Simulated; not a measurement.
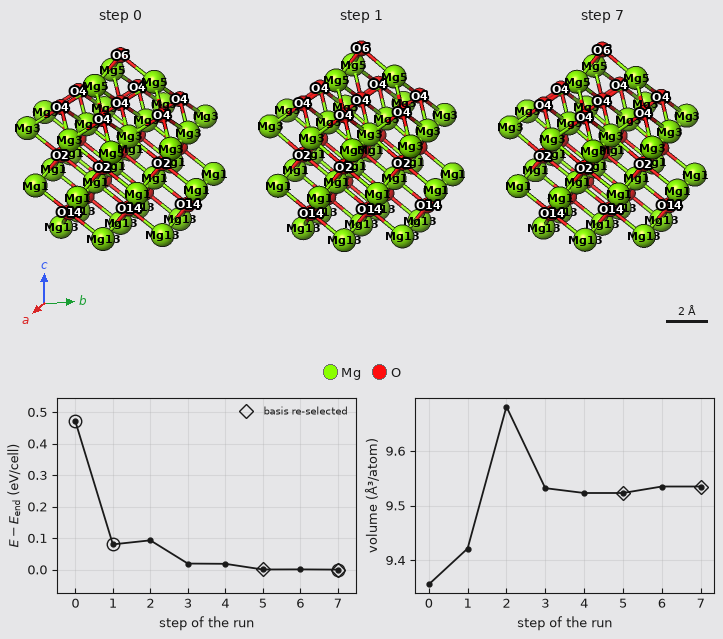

Frames of a relaxation of a crystal of MgO (a generated structure, set up in P-3m1), marked on the history of the run. A ball-and-stick model of the atoms within 5.0 Å of the atom that moves most (axes of the cell of the calculation), seen slightly off an axis.

Case: stacking ABABCBC.

Method: DFT PBEsol, scalar-relativistic, plane waves, PAW.

Input file:
```yaml
crystal:
  lattice:
    - [2.9799354756, 0.0, 0.0]
    - [-1.4899677378, 2.5806998235, 0.0]
    - [0.0, 0.0, 17.0317490926]
  atoms:
    - { symbol: Mg, position: [0.0, 0.0, 0.0] }
    - { symbol: O, position: [0.6666666667, 0.3333333333, 0.0714285714] }
    - { symbol: Mg, position: [0.3333333333, 0.6666666667, 0.1428571429] }
    - { symbol: O, position: [0.6666666667, 0.3333333333, 0.2142857143] }
    - { symbol: Mg, position: [0.0, 0.0, 0.2857142857] }
    - { symbol: O, position: [0.6666666667, 0.3333333333, 0.3571428571] }
    - { symbol: Mg, position: [0.3333333333, 0.6666666667, 0.4285714286] }
    - { symbol: O, position: [0.0, 0.0, 0.5] }
    - { symbol: Mg, position: [0.6666666667, 0.3333333333, 0.5714285714] }
    - { symbol: O, position: [0.0, 0.0, 0.6428571429] }
    - { symbol: Mg, position: [0.3333333333, 0.6666666667, 0.7142857143] }
    - { symbol: O, position: [0.0, 0.0, 0.7857142857] }
    - { symbol: Mg, position: [0.6666666667, 0.3333333333, 0.8571428571] }
    - { symbol: O, position: [0.3333333333, 0.6666666667, 0.9285714286] }
basis:
  ecutwfc: 420
kpoints:
  mp_grid: { grid: [12, 12, 2] }
hamiltonian:
  xc: pbesol
scf:
  occupations: { method: gaussian, width: 0.02 }
output:
  forces: true
  stress: true
  eigenvalues: true
  populations: true
relax:
  adjacent_minimum: "off"
  f_tol: 0.01
  max_steps: 45
  cell: { stress_tol: 0.05 }
```

Command:
```bash
dft run input.yaml --threads 1 --pin off --max-ram 2560MiB --backend cpu --events-out ev --progress --plain --runs-dir out
```

### What happens along the run?

The largest moves relative to the cell, 0.089 Å, are those of O2 and O12. O2 goes along −c. By element the largest moves are O 0.089 Å, Mg 0.053 Å. The volume changes by +1.9 %, with a = b 2.980 → 2.952 Å (−0.9 %), c 17.032 → 17.682 Å (+3.8 %). Near-neighbour distances that change, for instance: Mg3–O4 2.107 → 2.141 Å, Mg1–O2 2.107 → 2.094 Å, Mg13–O14 2.107 → 2.096 Å. Bond angles that change, for instance: O4–Mg5–O6 70.5° → 74.5°, O4–Mg5–O4 90.0° → 87.2°, Mg3–O4–Mg5 90.0° → 92.8°. The space group stays P-3m1 (No. 164). The energy falls by 0.470 eV per cell of the calculation in 5 accepted moves (7 points after the start). The largest force component goes from 1.2 to 0.0014 eV/Å. The pressure goes from 4.07 to 0.01 GPa. At 2 points the geometry stayed and the basis and grid were re-selected for the new cell (energy shift of 18.0 meV per cell of the calculation at most each time). Cost: 5.3 min on 1 thread of AMD EPYC (Zen 3) (shared host), peak memory 0.57 GiB. Energy changes below include the shifts from bases selected anew. From step 0 to 1: O atoms move most (0.06 Å), volume +0.7 %, energy −0.390 eV per cell of the calculation. From step 1 to 7: O atoms move most (0.03 Å), volume +1.2 %, energy −80.2 meV per cell of the calculation.

```tsv
step	E − E(0), meV/atom	largest force component, eV/Å	pressure, GPa	volume, Å³/atom	note
0	0.00	1.1568	4.07	9.356	
1	-27.88	0.2146	1.45	9.421	
2	-26.96	0.6598	-2.45	9.681	
3	-32.23	0.0507	-0.15	9.532	
4	-32.29	0.0040	0.00	9.523	
5	-33.58	0.0037	0.21	9.523	same geometry, new basis
6	-33.55	0.0014	0.01	9.535	
7	-33.61	0.0014	0.01	9.535	same geometry, new basis
```
